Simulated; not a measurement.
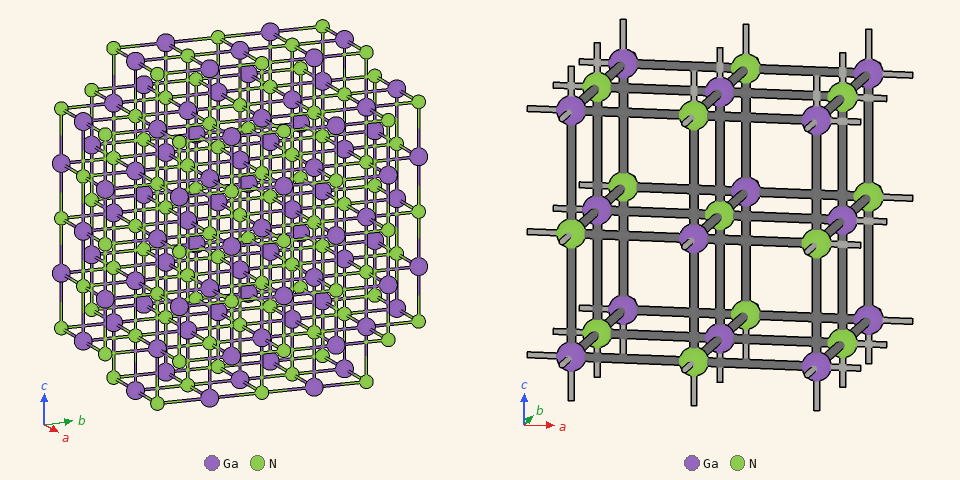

Left: the structure. Right: its underlying net. Nodes are coloured by element. Short stubs are edges that leave the cut-out.

GaN (space group Fm-3m, No. 225): coordinates from a relaxation with the program, DFT, PBE, plane waves, PAW; the starting structure was generated, so it need not be a known form of this composition.

Bonds are taken as Ga–N below 2.4 Å; no other contact counts. Atoms with one bond or none are removed and atoms with two bonds are replaced by edges, until no such atom is left.

The result is a uninodal 6-connected, three-periodic net: Ga and N are 6-connected nodes. It is the pcu net, known from NaCl, ReO3 and the B-X framework of perovskite. It is a single net, without interpenetration.

```tsv
node	links	point symbol	coordination sequence
Ga and N	6	4^12.6^3	6 18 38 66
```

The PBE relaxation behind this (2 atoms in its input) took 7.5 s (wall time) on 2 threads (processor not recorded). The program was a development build.
